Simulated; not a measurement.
## Single-point calculation of CuO (part 1 of 2)

CuO (F-43m, 4 atoms in the cell), computed with DFT, r2SCAN, plane waves, PAW, spin-polarised.

The structure is a generated one, with these elements put on the sites of a known structure type; it need not be a known phase. Some settings of this run were made unusual or wrong on purpose. Figures and captions count atoms from 1; the log counts them from 0 in places.

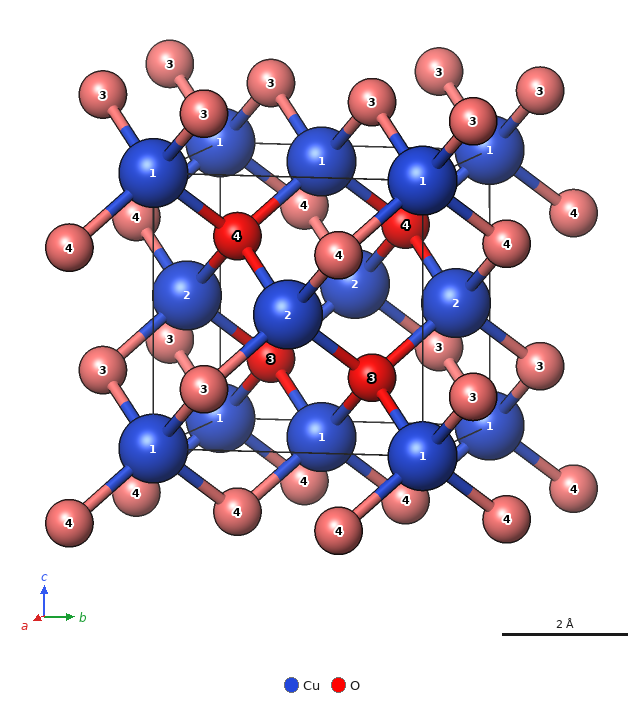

*The structure as given in the input (ball-and-stick view of the cell 2 times as large as that of the calculation, set on its symmetry axes, seen slightly off an axis; neighbours outside the cell are drawn fainter; atoms are numbered from 1 in the order of the input).*

Near neighbours in the crystal (not all of them lie inside the picture): Cu has 4 O at 1.93 Å; O has 4 Cu at 1.93 Å.

Input file
```yaml
crystal:
  lattice:
    - [2.22477248, 2.22477248, 0.0]
    - [-2.22477248, 2.22477248, 0.0]
    - [0.0, 0.0, 4.44954497]
  atoms:
    - { symbol: Cu, position: [0.0, 0.0, 0.0], spin: 0.5 }
    - { symbol: Cu, position: [0.5, 0.5, 0.5], spin: 0.5 }
    - { symbol: O, position: [0.5, 0.0, 0.25] }
    - { symbol: O, position: [0.0, 0.5, 0.75] }
kpoints:
  mp_grid: { grid: [6, 6, 4], shift: [0, 0, 0] }
magnetization:
  spin_polarized: true
scf:
  occupations: { method: gaussian, width: 0.0325 }
  mixing: { algorithm: anderson, beta: 0.005, ndim: 1 }
  max_iter: 80
hamiltonian:
  pseudopotentials: { kind: paw }
  xc: r2scan
basis:
  ecutwfc: 500
output:
  forces: true
  stress: true
  eigenvalues: true
```

Hardware: 1 thread of AMD EPYC (Zen 5), 128 GiB of memory available, shared host.

Launch command:
```bash
dft run input.yaml --threads 1 --pin off --max-ram 2560MiB --backend cpu --events-out ev --progress --plain --runs-dir out
```

The program's output
```
Engine: dft, x86_64-unknown-linux-gnu
Pseudopotentials: kind: paw
Pseudopotential: Cu, paw, valence charge 19, recommended cutoff 500 eV (meta_gga), Cu.paw
Pseudopotential: O, paw, valence charge 6, recommended cutoff 500 eV (meta_gga), O.paw
Functional definition: r2SCAN
  parameter k0 = 0.174
  parameter k1 = 0.065
  parameter a1 = 4.9479
  exchange = r2scan_x(k0 = k0, k1 = k1, a1 = a1)
  correlation = r2scan_c
Crystal: 4 atoms, lattice volume = 44.047 Å³
Basis set: ecut = 500 eV, 1093 PW (Γ), exchange–correlation on 96×96×144 points (64 copies of the dense FFT grid, shifted against one another)
Bands: 31, of which v1, the nominal top of the filled ones, is band 25 counted from 1 (24 counted from 0)
Symmetry: 16 space group operations
Space group: F-43m (ITA 216), of the structure as read, at distance tolerance 3.5e-5 Å
Magnetic group: BNS 216.74 (UNI 1576), of the structure as read, at distance tolerance 3.5e-5 Å
k-points: 30 of 144 (time reversal used)
Non-local potential: Cu, projectors of the file, l = 0: 3, l = 1: 2, l = 2: 3, l = 3: 1
Non-local potential: O, projectors of the file, l = 0: 2, l = 1: 2, l = 2: 1
PAW form: soft (Blöchl's): semilocal exchange-correlation on the pseudo side does not see the compensation charge
PAW frozen core: Cu, regenerated for the run's functional (the file was generated under x = pbe(κ = 0.804, μ = 0.2195149727645171), c = pbe(β = 0.06672455060314922))
PAW frozen core: O, regenerated for the run's functional (the file was generated under x = pbe(κ = 0.804, μ = 0.2195149727645171), c = pbe(β = 0.06672455060314922))
PAW one-centre angular grid: Cu, 590 points (default); XC on 160 Gauss nodes
PAW one-centre angular grid: O, 302 points (default); XC on 160 Gauss nodes
Initial density: superposition of atomic densities (chi_scale 0.1, normalization cell, long waves kept (reshape's long-wave potential 0.00 eV rms))
Starting moments: Σ|m| = 1 μB on 2 of 4 sites
Initial wavefunctions: pseudopotential atomic-orbital guess
Functional: x = r2scan, c = r2scan; τ floored in thin density (d = 2e-4 eV/Å³)
iter 1 solved again at ethr=8.06e-4 eV; its pass at ethr=3.10e-3 eV (dr2=4.03e-1 eV) is discarded
SCF iter   1: F=—  HF=-14396.072198 eV  |F-HF|=—  |Δ(HF+E_count)|=         —  Δρ=3.62e-2 (↑2.05e-2 ↓3.62e-2)  dr2=4.05e-1  dr2_τ=2.39e-2  dr2_m=1.47e-1  M=0.916 μB ∫|m|=0.918 μB  β_m=0.01  ethr=8.06e-4  ⟨swp⟩=1.0  Hψ=8975  notcnv=0
preconditioner: auto → Resta (q_TF=auto, 2.787 Å⁻¹)  ε∞=7.2  [insulator: Δε(μ)=0.056 eV  Ē_g=13.137 eV  σ=0.033 eV  W_gap=0.51  n_scr=14 (ndim 1)  ℏωp=32.6 eV  f_vac=0.013  D(μ)=3.76/eV (n_scr^D=36)  ε∞_Penn≈7.2]
spin=Collinear: Resta preconditioning applied to the charge; magnetization (m = ρ↑ − ρ↓) channel mixes plain (no charge-response kernel on spin).
SCF iter   2: F=—  HF=-14396.079253 eV  |F-HF|=—  |Δ(HF+E_count)|=   7.05e-3  Δρ=3.54e-2 (↑2.06e-2 ↓3.54e-2)  dr2=3.80e-1  dr2_τ=1.13e-2  dr2_m=1.43e-1  M=0.921 μB ∫|m|=0.922 μB  β_m=0.01  ethr=8.06e-4  ⟨swp⟩=2.0  Hψ=2160  notcnv=0
SCF iter   3: F=—  HF=-14396.083019 eV  |F-HF|=—  |Δ(HF+E_count)|=   3.77e-3  Δρ=3.51e-2 (↑2.06e-2 ↓3.51e-2)  dr2=3.72e-1  dr2_τ=1.11e-2  dr2_m=1.40e-1  M=0.922 μB ∫|m|=0.924 μB  β_m=0.01  ethr=7.59e-4  ⟨swp⟩=1.0  Hψ=1860  notcnv=0
SCF iter   4: F=—  HF=-14396.085838 eV  |F-HF|=—  |Δ(HF+E_count)|=   2.82e-3  Δρ=3.47e-2 (↑2.05e-2 ↓3.47e-2)  dr2=3.65e-1  dr2_τ=1.10e-2  dr2_m=1.38e-1  M=0.924 μB ∫|m|=0.925 μB  β_m=0.01  ethr=7.44e-4  ⟨swp⟩=1.0  Hψ=1860  notcnv=0
SCF iter   5: F=—  HF=-14396.088659 eV  |F-HF|=—  |Δ(HF+E_count)|=   2.82e-3  Δρ=3.43e-2 (↑2.05e-2 ↓3.43e-2)  dr2=3.58e-1  dr2_τ=1.08e-2  dr2_m=1.36e-1  M=0.925 μB ∫|m|=0.926 μB  β_m=0.01  ethr=7.30e-4  ⟨swp⟩=1.0  Hψ=1860  notcnv=0
SCF iter   6: F=—  HF=-14396.091508 eV  |F-HF|=—  |Δ(HF+E_count)|=   2.85e-3  Δρ=3.40e-2 (↑2.05e-2 ↓3.40e-2)  dr2=3.51e-1  dr2_τ=1.07e-2  dr2_m=1.34e-1  M=0.927 μB ∫|m|=0.928 μB  β_m=0.01  ethr=7.16e-4  ⟨swp⟩=1.0  Hψ=1860  notcnv=0
SCF iter   7: F=—  HF=-14396.094384 eV  |F-HF|=—  |Δ(HF+E_count)|=   2.88e-3  Δρ=3.37e-2 (↑2.04e-2 ↓3.37e-2)  dr2=3.44e-1  dr2_τ=1.05e-2  dr2_m=1.32e-1  M=0.928 μB ∫|m|=0.929 μB  β_m=0.01  ethr=7.02e-4  ⟨swp⟩=1.0  Hψ=1860  notcnv=0
SCF iter   8: F=—  HF=-14396.097275 eV  |F-HF|=—  |Δ(HF+E_count)|=   2.89e-3  Δρ=3.33e-2 (↑2.04e-2 ↓3.33e-2)  dr2=3.38e-1  dr2_τ=1.04e-2  dr2_m=1.30e-1  M=0.929 μB ∫|m|=0.931 μB  β_m=0.01  ethr=6.89e-4  ⟨swp⟩=1.0  Hψ=1860  notcnv=0
SCF iter   9: F=—  HF=-14396.100189 eV  |F-HF|=—  |Δ(HF+E_count)|=   2.91e-3  Δρ=3.30e-2 (↑2.04e-2 ↓3.30e-2)  dr2=3.32e-1  dr2_τ=1.03e-2  dr2_m=1.28e-1  M=0.931 μB ∫|m|=0.932 μB  β_m=0.01  ethr=6.76e-4  ⟨swp⟩=1.0  Hψ=1860  notcnv=0
SCF iter  10: F=—  HF=-14396.103124 eV  |F-HF|=—  |Δ(HF+E_count)|=   2.93e-3  Δρ=3.27e-2 (↑2.03e-2 ↓3.27e-2)  dr2=3.26e-1  dr2_τ=1.01e-2  dr2_m=1.26e-1  M=0.932 μB ∫|m|=0.933 μB  β_m=0.01  ethr=6.64e-4  ⟨swp⟩=1.0  Hψ=1860  notcnv=0
SCF iter  11: F=—  HF=-14396.106074 eV  |F-HF|=—  |Δ(HF+E_count)|=   2.95e-3  Δρ=3.23e-2 (↑2.03e-2 ↓3.23e-2)  dr2=3.20e-1  dr2_τ=1.00e-2  dr2_m=1.24e-1  M=0.934 μB ∫|m|=0.935 μB  β_m=0.01  ethr=6.52e-4  ⟨swp⟩=1.0  Hψ=1860  notcnv=0
SCF iter  12: F=—  HF=-14396.109043 eV  |F-HF|=—  |Δ(HF+E_count)|=   2.97e-3  Δρ=3.20e-2 (↑2.02e-2 ↓3.20e-2)  dr2=3.15e-1  dr2_τ=9.88e-3  dr2_m=1.23e-1  M=0.935 μB ∫|m|=0.936 μB  β_m=0.01  ethr=6.41e-4  ⟨swp⟩=1.0  Hψ=1860  notcnv=0
SCF iter  13: F=—  HF=-14396.112026 eV  |F-HF|=—  |Δ(HF+E_count)|=   2.98e-3  Δρ=3.17e-2 (↑2.02e-2 ↓3.17e-2)  dr2=3.09e-1  dr2_τ=9.76e-3  dr2_m=1.21e-1  M=0.937 μB ∫|m|=0.938 μB  β_m=0.01  ethr=6.30e-4  ⟨swp⟩=1.0  Hψ=1860  notcnv=0
SCF iter  14: F=—  HF=-14396.115022 eV  |F-HF|=—  |Δ(HF+E_count)|=   3.00e-3  Δρ=3.14e-2 (↑2.02e-2 ↓3.14e-2)  dr2=3.04e-1  dr2_τ=9.63e-3  dr2_m=1.19e-1  M=0.938 μB ∫|m|=0.939 μB  β_m=0.01  ethr=6.19e-4  ⟨swp⟩=1.0  Hψ=1860  notcnv=0
SCF iter  15: F=—  HF=-14396.118028 eV  |F-HF|=—  |Δ(HF+E_count)|=   3.01e-3  Δρ=3.11e-2 (↑2.01e-2 ↓3.11e-2)  dr2=2.99e-1  dr2_τ=9.51e-3  dr2_m=1.17e-1  M=0.939 μB ∫|m|=0.941 μB  β_m=0.01  ethr=6.08e-4  ⟨swp⟩=1.0  Hψ=1860  notcnv=0
SCF iter  16: F=—  HF=-14396.121045 eV  |F-HF|=—  |Δ(HF+E_count)|=   3.02e-3  Δρ=3.08e-2 (↑2.01e-2 ↓3.08e-2)  dr2=2.94e-1  dr2_τ=9.39e-3  dr2_m=1.15e-1  M=0.941 μB ∫|m|=0.942 μB  β_m=0.01  ethr=5.98e-4  ⟨swp⟩=1.0  Hψ=1860  notcnv=0
SCF iter  17: F=—  HF=-14396.124070 eV  |F-HF|=—  |Δ(HF+E_count)|=   3.02e-3  Δρ=3.05e-2 (↑2.01e-2 ↓3.05e-2)  dr2=2.90e-1  dr2_τ=9.28e-3  dr2_m=1.14e-1  M=0.942 μB ∫|m|=0.944 μB  β_m=0.01  ethr=5.89e-4  ⟨swp⟩=1.0  Hψ=1860  notcnv=0
SCF iter  18: F=—  HF=-14396.127098 eV  |F-HF|=—  |Δ(HF+E_count)|=   3.03e-3  Δρ=3.02e-2 (↑2.00e-2 ↓3.02e-2)  dr2=2.85e-1  dr2_τ=9.16e-3  dr2_m=1.12e-1  M=0.944 μB ∫|m|=0.945 μB  β_m=0.01  ethr=5.79e-4  ⟨swp⟩=1.0  Hψ=1860  notcnv=0
SCF iter  19: F=—  HF=-14396.130135 eV  |F-HF|=—  |Δ(HF+E_count)|=   3.04e-3  Δρ=3.00e-2 (↑2.00e-2 ↓3.00e-2)  dr2=2.81e-1  dr2_τ=9.05e-3  dr2_m=1.10e-1  M=0.945 μB ∫|m|=0.947 μB  β_m=0.01  ethr=5.70e-4  ⟨swp⟩=1.0  Hψ=1860  notcnv=0
SCF iter  20: F=—  HF=-14396.133179 eV  |F-HF|=—  |Δ(HF+E_count)|=   3.04e-3  Δρ=2.97e-2 (↑2.00e-2 ↓2.97e-2)  dr2=2.76e-1  dr2_τ=8.94e-3  dr2_m=1.09e-1  M=0.947 μB ∫|m|=0.948 μB  β_m=0.01  ethr=5.61e-4  ⟨swp⟩=1.0  Hψ=1860  notcnv=0
SCF iter  21: F=—  HF=-14396.136225 eV  |F-HF|=—  |Δ(HF+E_count)|=   3.05e-3  Δρ=2.94e-2 (↑1.99e-2 ↓2.94e-2)  dr2=2.72e-1  dr2_τ=8.83e-3  dr2_m=1.07e-1  M=0.948 μB ∫|m|=0.949 μB  β_m=0.01  ethr=5.53e-4  ⟨swp⟩=1.0  Hψ=1860  notcnv=0
SCF iter  22: F=—  HF=-14396.139267 eV  |F-HF|=—  |Δ(HF+E_count)|=   3.04e-3  Δρ=2.91e-2 (↑1.99e-2 ↓2.91e-2)  dr2=2.68e-1  dr2_τ=8.73e-3  dr2_m=1.06e-1  M=0.949 μB ∫|m|=0.951 μB  β_m=0.01  ethr=5.44e-4  ⟨swp⟩=1.0  Hψ=1860  notcnv=0
SCF iter  23: F=—  HF=-14396.142316 eV  |F-HF|=—  |Δ(HF+E_count)|=   3.05e-3  Δρ=2.89e-2 (↑1.98e-2 ↓2.89e-2)  dr2=2.64e-1  dr2_τ=8.62e-3  dr2_m=1.04e-1  M=0.951 μB ∫|m|=0.952 μB  β_m=0.01  ethr=5.36e-4  ⟨swp⟩=1.0  Hψ=1860  notcnv=0
SCF iter  24: F=—  HF=-14396.145367 eV  |F-HF|=—  |Δ(HF+E_count)|=   3.05e-3  Δρ=2.86e-2 (↑1.98e-2 ↓2.86e-2)  dr2=2.61e-1  dr2_τ=8.52e-3  dr2_m=1.02e-1  M=0.952 μB ∫|m|=0.954 μB  β_m=0.01  ethr=5.29e-4  ⟨swp⟩=1.0  Hψ=1860  notcnv=0
SCF iter  25: F=—  HF=-14396.148411 eV  |F-HF|=—  |Δ(HF+E_count)|=   3.04e-3  Δρ=2.84e-2 (↑1.98e-2 ↓2.84e-2)  dr2=2.57e-1  dr2_τ=8.42e-3  dr2_m=1.01e-1  M=0.954 μB ∫|m|=0.955 μB  β_m=0.01  ethr=5.21e-4  ⟨swp⟩=1.0  Hψ=1860  notcnv=0
SCF iter  26: F=—  HF=-14396.151457 eV  |F-HF|=—  |Δ(HF+E_count)|=   3.05e-3  Δρ=2.81e-2 (↑1.97e-2 ↓2.81e-2)  dr2=2.53e-1  dr2_τ=8.32e-3  dr2_m=9.96e-2  M=0.955 μB ∫|m|=0.957 μB  β_m=0.01  ethr=5.14e-4  ⟨swp⟩=1.0  Hψ=1860  notcnv=0
SCF iter  27: F=—  HF=-14396.154500 eV  |F-HF|=—  |Δ(HF+E_count)|=   3.04e-3  Δρ=2.79e-2 (↑1.97e-2 ↓2.79e-2)  dr2=2.50e-1  dr2_τ=8.22e-3  dr2_m=9.81e-2  M=0.956 μB ∫|m|=0.958 μB  β_m=0.01  ethr=5.07e-4  ⟨swp⟩=1.0  Hψ=1860  notcnv=0
SCF iter  28: F=—  HF=-14396.157539 eV  |F-HF|=—  |Δ(HF+E_count)|=   3.04e-3  Δρ=2.76e-2 (↑1.96e-2 ↓2.76e-2)  dr2=2.47e-1  dr2_τ=8.12e-3  dr2_m=9.67e-2  M=0.958 μB ∫|m|=0.959 μB  β_m=0.01  ethr=5.00e-4  ⟨swp⟩=1.0  Hψ=1860  notcnv=0
SCF iter  29: F=—  HF=-14396.160573 eV  |F-HF|=—  |Δ(HF+E_count)|=   3.03e-3  Δρ=2.74e-2 (↑1.96e-2 ↓2.74e-2)  dr2=2.43e-1  dr2_τ=8.03e-3  dr2_m=9.53e-2  M=0.959 μB ∫|m|=0.961 μB  β_m=0.01  ethr=4.93e-4  ⟨swp⟩=1.0  Hψ=1860  notcnv=0
SCF iter  30: F=—  HF=-14396.163604 eV  |F-HF|=—  |Δ(HF+E_count)|=   3.03e-3  Δρ=2.71e-2 (↑1.95e-2 ↓2.71e-2)  dr2=2.40e-1  dr2_τ=7.94e-3  dr2_m=9.40e-2  M=0.961 μB ∫|m|=0.962 μB  β_m=0.02  ethr=4.87e-4  ⟨swp⟩=1.0  Hψ=1860  notcnv=0
Mixer restart at iter 30: flushing history
spin-set hold was let go at iteration 30 (at or past its limit, not by a criterion on the site moments or on the charge that they waited for): the magnetisation degrees of freedom join the quasi-Newton model from the next iteration; the mixer history was flushed
SCF iter  31: F=—  HF=-14396.168013 eV  |F-HF|=—  |Δ(HF+E_count)|=   4.41e-3  Δρ=2.67e-2 (↑1.94e-2 ↓2.67e-2)  dr2=2.37e-1  dr2_τ=7.82e-3  dr2_m=8.98e-2  M=0.964 μB ∫|m|=0.966 μB  β_m=0.02  ethr=4.81e-4  ⟨swp⟩=1.0  Hψ=1860  notcnv=0
SCF iter  32: F=—  HF=-14396.172315 eV  |F-HF|=—  |Δ(HF+E_count)|=   4.30e-3  Δρ=2.63e-2 (↑1.92e-2 ↓2.63e-2)  dr2=2.34e-1  dr2_τ=7.71e-3  dr2_m=8.59e-2  M=0.967 μB ∫|m|=0.969 μB  β_m=0.02  ethr=4.75e-4  ⟨swp⟩=1.0  Hψ=1876  notcnv=0
SCF iter  33: F=—  HF=-14396.176535 eV  |F-HF|=—  |Δ(HF+E_count)|=   4.22e-3  Δρ=2.60e-2 (↑1.91e-2 ↓2.60e-2)  dr2=2.31e-1  dr2_τ=7.59e-3  dr2_m=8.21e-2  M=0.970 μB ∫|m|=0.972 μB  β_m=0.02  ethr=4.69e-4  ⟨swp⟩=1.0  Hψ=1857  notcnv=0
SCF iter  34: F=—  HF=-14396.180672 eV  |F-HF|=—  |Δ(HF+E_count)|=   4.14e-3  Δρ=2.56e-2 (↑1.89e-2 ↓2.56e-2)  dr2=2.29e-1  dr2_τ=7.48e-3  dr2_m=7.85e-2  M=0.974 μB ∫|m|=0.976 μB  β_m=0.02  ethr=4.63e-4  ⟨swp⟩=1.0  Hψ=1865  notcnv=0
SCF iter  35: F=—  HF=-14396.184728 eV  |F-HF|=—  |Δ(HF+E_count)|=   4.06e-3  Δρ=2.52e-2 (↑1.88e-2 ↓2.52e-2)  dr2=2.26e-1  dr2_τ=7.37e-3  dr2_m=7.51e-2  M=0.977 μB ∫|m|=0.979 μB  β_m=0.02  ethr=4.57e-4  ⟨swp⟩=1.0  Hψ=1864  notcnv=0
SCF iter  36: F=—  HF=-14396.188708 eV  |F-HF|=—  |Δ(HF+E_count)|=   3.98e-3  Δρ=2.49e-2 (↑1.87e-2 ↓2.49e-2)  dr2=2.23e-1  dr2_τ=7.26e-3  dr2_m=7.18e-2  M=0.980 μB ∫|m|=0.982 μB  β_m=0.02  ethr=4.52e-4  ⟨swp⟩=1.0  Hψ=1863  notcnv=0
SCF iter  37: F=—  HF=-14396.192619 eV  |F-HF|=—  |Δ(HF+E_count)|=   3.91e-3  Δρ=2.45e-2 (↑1.85e-2 ↓2.45e-2)  dr2=2.21e-1  dr2_τ=7.16e-3  dr2_m=6.87e-2  M=0.983 μB ∫|m|=0.985 μB  β_m=0.02  ethr=4.47e-4  ⟨swp⟩=1.0  Hψ=1862  notcnv=0
SCF iter  38: F=—  HF=-14396.196461 eV  |F-HF|=—  |Δ(HF+E_count)|=   3.84e-3  Δρ=2.42e-2 (↑1.84e-2 ↓2.42e-2)  dr2=2.18e-1  dr2_τ=7.05e-3  dr2_m=6.58e-2  M=0.986 μB ∫|m|=0.989 μB  β_m=0.02  ethr=4.42e-4  ⟨swp⟩=1.0  Hψ=1861  notcnv=0
SCF iter  39: F=—  HF=-14396.200233 eV  |F-HF|=—  |Δ(HF+E_count)|=   3.77e-3  Δρ=2.39e-2 (↑1.83e-2 ↓2.39e-2)  dr2=2.16e-1  dr2_τ=6.95e-3  dr2_m=6.30e-2  M=0.989 μB ∫|m|=0.992 μB  β_m=0.02  ethr=4.37e-4  ⟨swp⟩=1.0  Hψ=1868  notcnv=0
SCF iter  40: F=—  HF=-14396.203942 eV  |F-HF|=—  |Δ(HF+E_count)|=   3.71e-3  Δρ=2.36e-2 (↑1.81e-2 ↓2.36e-2)  dr2=2.14e-1  dr2_τ=6.86e-3  dr2_m=6.03e-2  M=0.992 μB ∫|m|=0.995 μB  β_m=0.02  ethr=4.32e-4  ⟨swp⟩=1.0  Hψ=1866  notcnv=0
SCF iter  41: F=—  HF=-14396.207593 eV  |F-HF|=—  |Δ(HF+E_count)|=   3.65e-3  Δρ=2.33e-2 (↑1.80e-2 ↓2.33e-2)  dr2=2.11e-1  dr2_τ=6.76e-3  dr2_m=5.77e-2  M=0.995 μB ∫|m|=0.998 μB  β_m=0.02  ethr=4.27e-4  ⟨swp⟩=1.0  Hψ=1862  notcnv=0  defer=1
```

Of two timed runs behind this (inputs of 4 atoms), the shorter took 11 s of wall time and the longer 54 s, on one thread of AMD EPYC 9R45 (Zen 5). The machines were shared, and the program was a development build.
